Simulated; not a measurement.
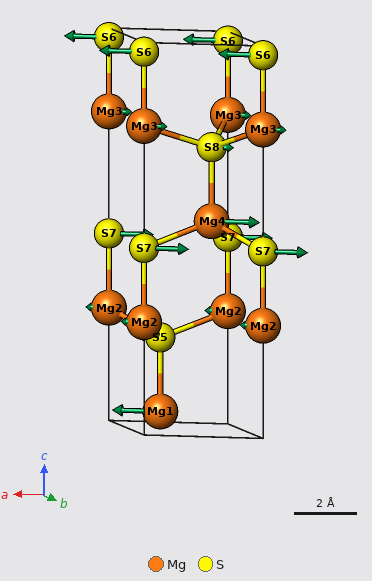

Phonons of a crystal of MgS (a generated structure), space group P6₃mc (No. 186), at the zone centre. The optical levels lie at 60 (×2), 63 (×2), 81 (×2), 165, 170, 273, 332, 340 (×4), 344 (×4), 346, 397, 403 cm⁻¹. One mode is drawn. The green arrows are the displacements of the atoms (eigenvector over the root of the mass), of arbitrary overall length and sign. A ball-and-stick model of the cell of the calculation, seen from a free direction.

Level of theory: DFT PBE+D3(BJ), scalar-relativistic, plane waves, PAW. Set-up: plane-wave cutoff 420 eV; k-point mesh 6 × 6 × 2; occupations fixed; no spin polarisation.

Frequencies are those without the non-analytic (LO–TO) term.

To which level does it belong?

The level at 60 cm⁻¹. This is the E₂ mode (doubly degenerate; one member of the set is drawn), the lowest optical level, Raman-active by symmetry. All motion is along a; atoms of one kind move against one another, with no net shift of any sublattice; the Mg–S bond lengths don't change to first order, so for these it is a bending, tilting or sliding motion; the kinetic energy is shared as S 56 %, Mg 44 %.

The PBE+D3(BJ) phonon run behind this took 20 min (wall time) on one thread of Intel Xeon at 2.5 GHz (Skylake/Cascade Lake), with a peak memory of 1.2 GiB. Command: `dft run input.yaml --threads 1 --pin off --max-ram 2560MiB --backend cpu --events-out ev --progress --plain --runs-dir out`. The host was shared with other jobs. The program was a development build.
